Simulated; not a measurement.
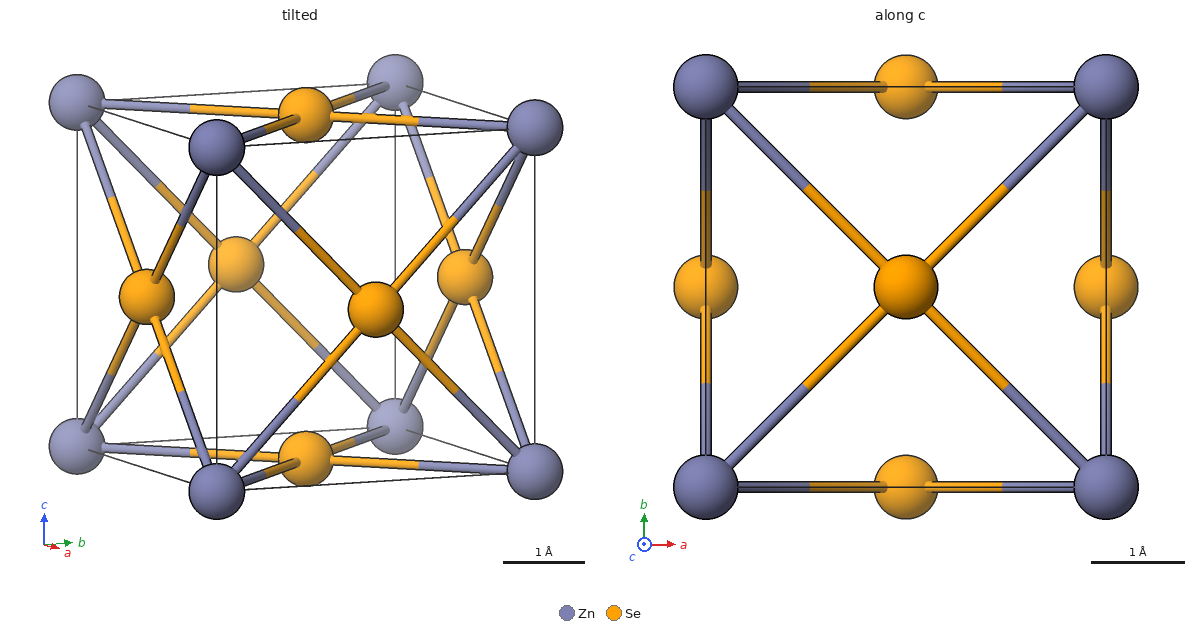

An orthographic ball-and-stick view of the structure, slightly off an axis and along the c axis. The edges of the conventional unit cell are marked. Cell: a = 4.33 Å, b = 4.33 Å, c = 4.33 Å, α = 90.00°, β = 90.00°, γ = 90.00°.

Its origin is a structure type filled with these elements by a generator (whether the compound takes this form wasn't checked). Earlier steps of the study may have refined or changed the cell and positions. The program was used for an electronic-structure calculation on it.

Q: What can be read from this drawing?

A: Its composition is ZnSe$_{3}$. The symmetry is that of Pm-3m (No. 221), on a primitive cubic lattice. In terms of structure types, this is Cu₃Au (L1₂) type. In the cell are 1 Zn, 3 Se, which makes 1 formula unit. Zn is linked to twelve Se in a cuboctahedral arrangement at about 3.1 Å. Se is linked to four Zn in a square planar arrangement at about 3.1 Å. The bonds build a three-dimensional framework.

Computational set-up: unnamed code, DFT PBE, scalar-relativistic, plane waves, PAW, plane waves up to 420 eV, the zone sampled with 12×12×12 points, Gaussian smearing of 0.1 eV, no spin polarisation.

Q: Classify it as metallic or gapped, with the value.

A: No gap: in this calculation bands cross the Fermi level.

Q: What does a Bader analysis give?

A: Zn +0.63 e; Se -0.21 e.

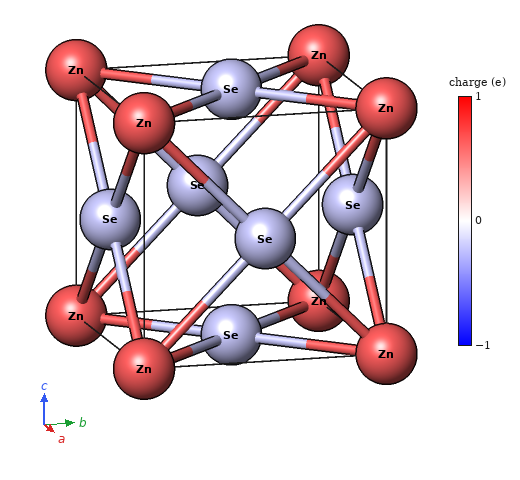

The atoms coloured by those charges. The run's cell of 4 atoms is drawn.

Q: Can this geometry be taken as optimised?

A: Yes. All forces vanish to within 0.01 eV/Å. The pressure is 0.0 GPa, close to zero.

Cost: the PBE single point behind this (4 atoms in its input) took 36 s of wall time on one thread of Intel Xeon Platinum 8488C (Sapphire Rapids), with a peak memory of 0.58 GiB. Command: `dft run input.yaml --threads 1 --pin off --max-ram 2560MiB --backend cpu --events-out ev --progress --plain --runs-dir out`. The host was shared, and the program was a development build.
